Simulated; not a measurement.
Given this structure, coordinates from a relaxation with DFT, RPBE, plane waves (420 eV) with PAW, scalar-relativistic; the starting structure was generated, so it need not be a known form of this composition, written in its standard cell:

```
Ni
1.0
     4.51147    0.00000    0.00000
     0.00000    4.51147    0.00000
     0.00000    0.00000    4.51147
Ni
8
Direct
  0.00000 0.00000 0.00000
  0.50000 0.50000 0.50000
  0.25000 0.00000 0.50000
  0.75000 0.00000 0.50000
  0.50000 0.25000 0.00000
  0.50000 0.75000 0.00000
  0.00000 0.50000 0.25000
  0.00000 0.50000 0.75000
```

### Predict the [001] zone-axis pattern (300 kV, kinematic, B = 0.5 Å²).

The spots form a square net with both shortest vectors at d = 4.51 Å, 90.0° apart. They are 1 0 0 (itself extinct) and 0 1 0 (itself extinct). The pattern has symmetry 4mm. A screw axis and a glide plane both extinguish reflections such as 0 1 0, 1 0 0, 0 3 0; reflections such as 1 4 0, 4 -1 0 are allowed by the space group but vanish because the atoms sit on special positions; reflections such as 1 -1 0, 1 1 0, 2 -2 0 are allowed by the space group alone, but for these atoms absent or too weak to see.

Strongest reflections with d > 1.39 Å, one of each family (|F|² from tabulated Gaussian fits of the electron scattering factors, times a small damping for the curvature of the Ewald sphere):

```
  hkl  d (Å)  I (strongest = 100)
2 0 0  2.256                  100
2 1 0  2.018                   82
```

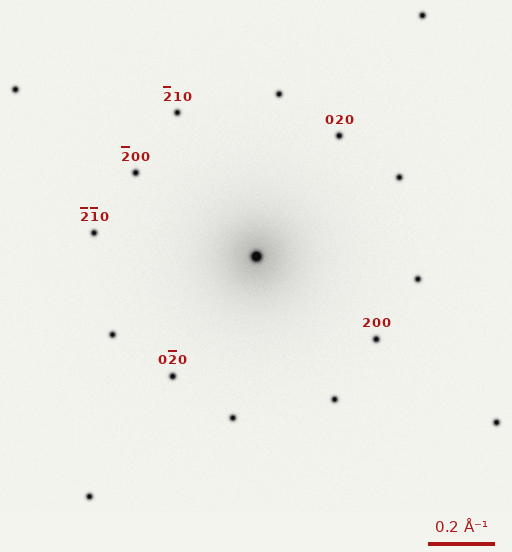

Calculated pattern, seen from the source side with [001] pointing towards the source.

Run time: the RPBE relaxation behind this (8 atoms in its input) took 51 s of wall time on 4 threads of Arm Neoverse V1, with a peak memory of 0.66 GiB. The command was `dft run input.yaml --threads 4 --pin off --max-ram 8192MiB --backend cpu --events-out ev --progress --plain --runs-dir out`. The host was shared, and the program was a development build.
